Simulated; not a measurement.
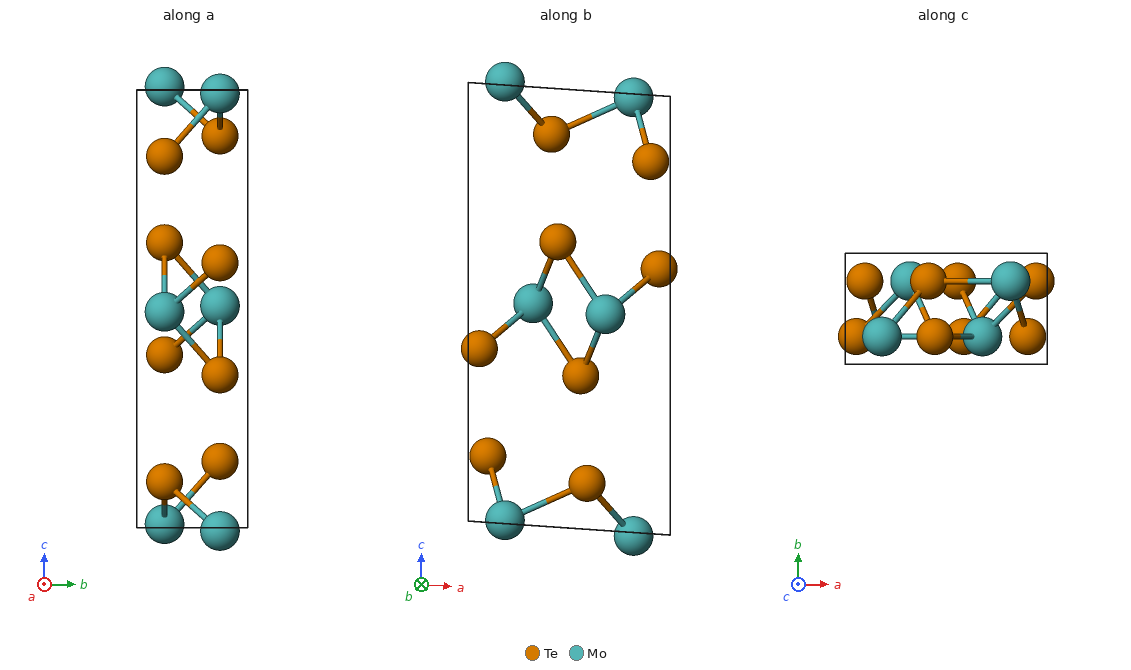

View along the a axis, along the b axis and along the c axis, drawn as a ball-and-stick model. The frame is the conventional unit cell; atoms at its boundary are shown with their periodic copies.

A stick is drawn for Mo–Te up to 3.47 Å (cut-off distances).

**What ratio of elements does the structure have?**

Te₂Mo. The cell holds 8 Te, 4 Mo, counting shared atoms by their share.

**Which of the Bravais lattices applies?**

Primitive monoclinic.

**Name the space group.**

P2_1/m (No. 11).

**What extended units do the bonds make?**

The bonds build Te2Mo layers parallel to (001).

The structure comes from a structure as deposited in the Crystallography Open Database. The cell was then strained or its atoms displaced on purpose. The atoms were relaxed in a fixed cell with DFT, PBE, plane-wave PAW, scalar-relativistic.

Time and hardware: the run behind this (12 atoms in its input) took 1.8 min on 4 threads of Intel Xeon Platinum 8375C (Ice Lake), with a peak memory of 3.1 GiB. The host was shared, so the time is rough. The program was a development build.
